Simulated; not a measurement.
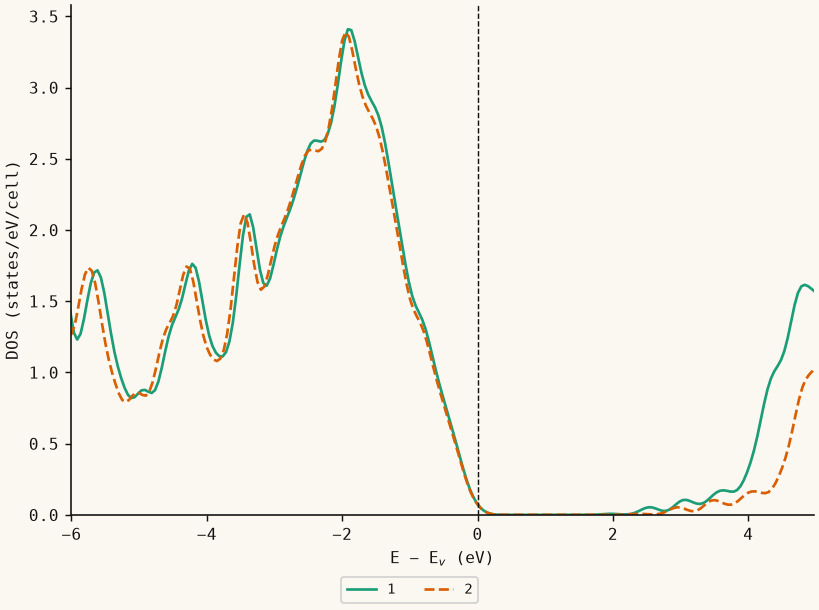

Total densities of states of GaN, space group Cmc2_1 (No. 36), 4 atoms in the cell, wurtzite type, uniaxial (x) strain −3.4%, by two methods on the same cell. The curves are built from the levels of the k mesh with Gaussians 0.3 eV wide, which also blur the band edges. Each is counted from its own valence-band top.

Which curve is which? The methods: r2SCAN, PBE.

1 is PBE; 2 is r2SCAN. PBE gives a gap of 1.97 eV and r2SCAN gives a gap of 2.39 eV.

Settings. PBE: DFT, PBE, plane waves, PAW, no spin polarisation, 12×12×6 k mesh, 420 eV cutoff, Fermi-Dirac smearing of 0.02 eV. r2SCAN: DFT, r2SCAN, plane waves, PAW, no spin polarisation, 12×12×6 k mesh, 500 eV cutoff.

Wall times with 4 atoms in the input: PBE single point, 4.5 s; r2SCAN single point, 8.5 s. They ran on 4 threads (processor not recorded). The times give a sense of scale, and aren't a controlled comparison. The program was a development build.
